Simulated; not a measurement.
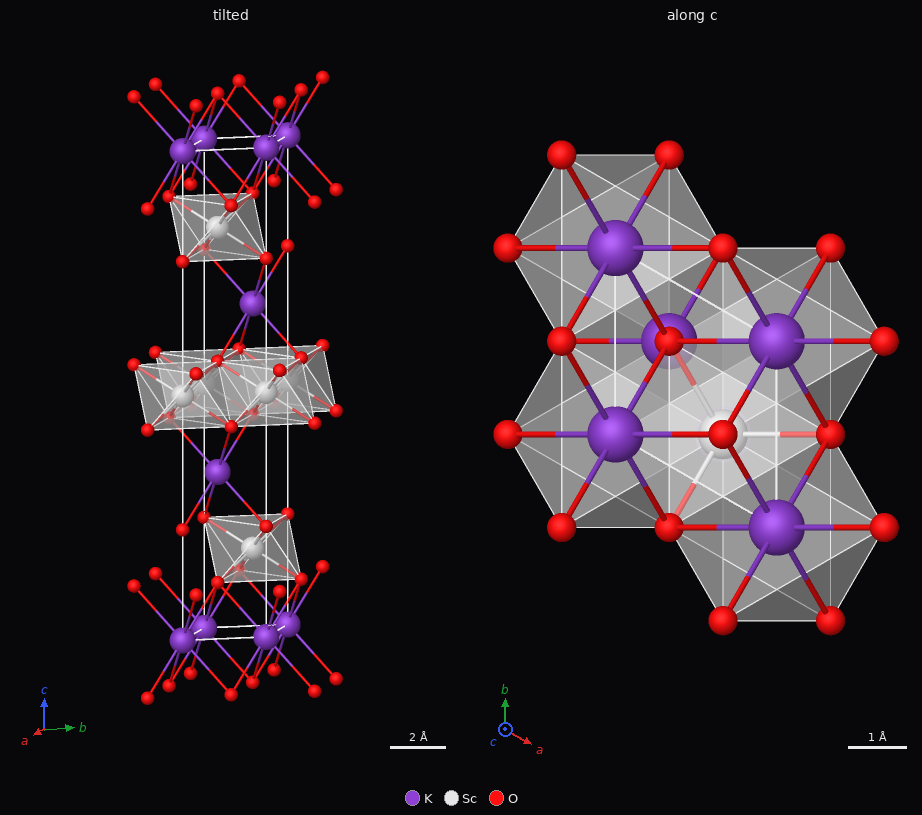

The crystal in a polyhedral representation, seen slightly off an axis and along the c axis. The edges of the conventional unit cell are marked. A few atoms beyond the faces are included.

KScO₂, space group R-3m (No. 166), a = 3.213 Å, b = 3.213 Å, c = 18.315 Å, α = 90.00°, β = 90.00°, γ = 120.00°. Provenance: a structure type filled with these elements by a generator (whether the compound takes this form wasn't checked). Earlier steps of the study may have refined or changed the cell and positions. It was run through an electronic-structure code as a DFT input.

This one geometry was computed with an electronic-structure code (DFT, plane waves, PAW) at five levels of theory: PBE0, LDA, r2SCAN, PBE and HSE06. It was relaxed beforehand with r2SCAN.

> Which level gives the highest pressure at this volume, and what does that say about its equilibrium volume?

Highest: PBE (2.9 GPa), which points to the largest equilibrium volume. Lowest, with the smallest volume: LDA (-6.3 GPa). Levels within 0.5 GPa of each other can't be told apart.

> How does the band gap change with the level of theory?

LDA: a gap of 3.52 eV, indirect; PBE: a gap of 3.68 eV, indirect; r2SCAN: a gap of 4.18 eV, indirect; HSE06: a gap of 5.36 eV, indirect; PBE0: a gap of 6.11 eV, indirect.

> Collect the results in a table.

| level | cutoff (eV) | k-mesh of the run's cell | gap (eV) | pressure (GPa) |
| --- | --- | --- | --- | --- |
| PBE0 | 420 | 6×6×6 | 6.11 | -0.2 |
| LDA | 420 | 10×10×10 | 3.52 | -6.3 |
| r2SCAN | 500 | 10×10×10 | 4.18 | 0.0 |
| PBE | 420 | 10×10×10 | 3.68 | 2.9 |
| HSE06 | 420 | 6×6×6 | 5.36 | -0.1 |

Gaps are taken on the k-mesh, the band path or extra points of each run.

Wall times with 4 atoms in the input: LDA single point, 3.6 s; PBE band structure, 4.6 s; r2SCAN single point, 9 s; PBE0 single point, 1.9 min; HSE06 single point, 1.9 min. They ran on 2 threads (processor not recorded). Each time covers all that its run computed. The program was a development build.
